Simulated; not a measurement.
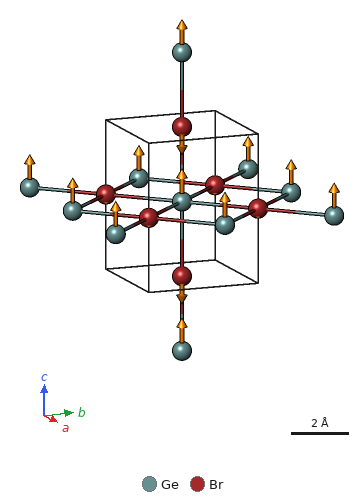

The lowest optical mode of crystalline GeBr2 (a generated structure), space group P4/mmm (No. 123), at the zone centre. Displacements are drawn as orange arrows; their common scale and sign are arbitrary. Style: ball-and-stick. Shown: the cell of the calculation, slightly off an axis.

These are results of DFT PBE, scalar-relativistic, plane waves, PAW, not measurements. Settings: plane-wave cutoff 420 eV; k-point mesh 10 × 10 × 8; occupations gaussian; smearing width 0.01 eV; no spin polarisation.

Frequencies are those without the non-analytic (LO–TO) term.

Is the structure stable against all modes at this point?

Answer. No. This is the A₂u mode at 163i cm⁻¹, the lowest optical level, infrared-active by symmetry. The Ge sublattice moves against the Br (1c) and Br (1b) sublattices, along c; it stretches short Br–Ge bonds (2.68 Å); the kinetic energy is shared as Ge 58 %, Br 42 %. The frequency is imaginary, so the structure is unstable against this distortion. Freezing in the drawn pattern lowers the space group from P4/mmm to P4mm (No. 99). In all, 2 levels are unstable: A₂u 163i cm⁻¹, E_u 74i cm⁻¹.

Cost: the PBE phonon run behind this took 8.3 min (wall time) on one thread of Intel Xeon at 2.7 GHz, with a peak memory of 0.99 GiB. The command was `dft run input.yaml --threads 1 --pin off --max-ram 2560MiB --backend cpu --events-out ev --progress --plain --runs-dir out`. The host was shared with other jobs. The program was a development build.
